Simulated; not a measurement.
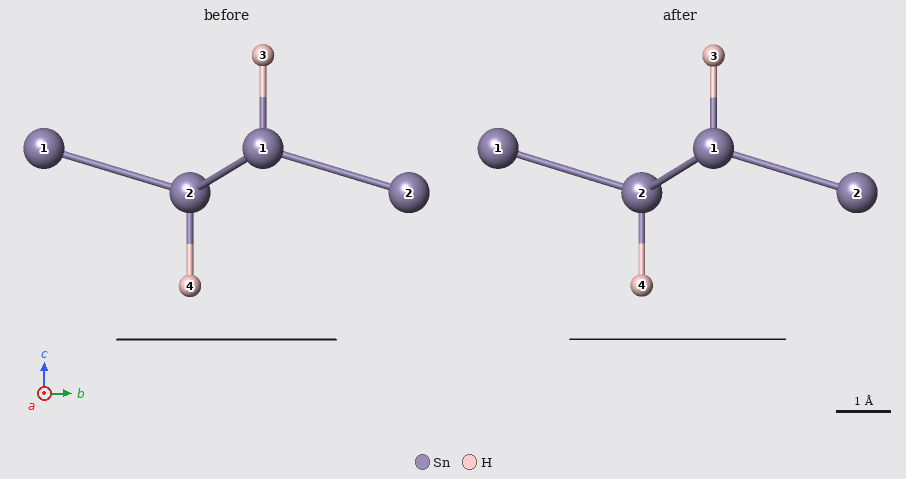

The structure of a slab of composition SnH before (left) and after (right) a relaxation, at one scale.

A ball-and-stick model of the 2 × 1 repeat of the cell, outlined in the plane, without the vacuum, seen along the a axis.

All numbers below come from DFT, PBEsol, plane waves, PAW.

Input
```yaml
crystal:
  lattice:
    - [4.7134077422, 0.0, 0.0]
    - [-2.3567038711, 4.0819308431, 0.0]
    - [0.0, 0.0, 32.366933336]
  atoms:
    - { symbol: Sn, position: [0.3333333333, 0.6666666667, 0.3216805084] }
    - { symbol: Sn, position: [0.6666666667, 0.3333333333, 0.2962340711] }
    - { symbol: H, position: [0.3333333333, 0.6666666667, 0.3753505311] }
    - { symbol: H, position: [0.6666666667, 0.3333333333, 0.2425640483] }
  periodic: [true, true, false]
kpoints:
  mp_grid: { grid: [6, 6, 1] }
hamiltonian:
  xc: pbesol
scf:
  occupations: { method: fermi_dirac, width: 0.02 }
relax:
  f_tol: 0.005
  cell: {}
```

Launched with:
```bash
dft run input.yaml --threads 4 --pin off --max-ram 5529MiB --backend cpu --events-out ev --progress --plain --runs-dir out
```

### What changed between the two?

The energy falls by 17.2 meV per cell of the calculation in 4 accepted moves (6 points after the start). The largest force component goes from 0.092 to 0.00023 eV/Å. The line search rejected the trial step at point 1 of the run, counted from 0. At 1 point the geometry stayed and the basis and grid were re-selected for the new cell (energy shift of 1.0 meV per cell of the calculation at most each time). The largest moves relative to the cell and the layer's centre, 0.008 Å, are those of H3 and H4. H3 goes along the normal (−c). Largest moves by element: H 0.008 Å, Sn 0.001 Å. In the plane the drawn cell goes a 9.427 → 9.268 Å (−1.7 %), b 4.713 → 4.634 Å (−1.7 %). Among the contacts that change: Sn1–Sn2 2.843 → 2.800 Å, Sn1–H3 1.737 → 1.728 Å.

Time and hardware: the PBEsol relaxation behind this (4 atoms in its input) took 10 s on 4 threads of Arm Neoverse V2, with a peak memory of 0.79 GiB. The host was shared with other jobs. The program was a development build.
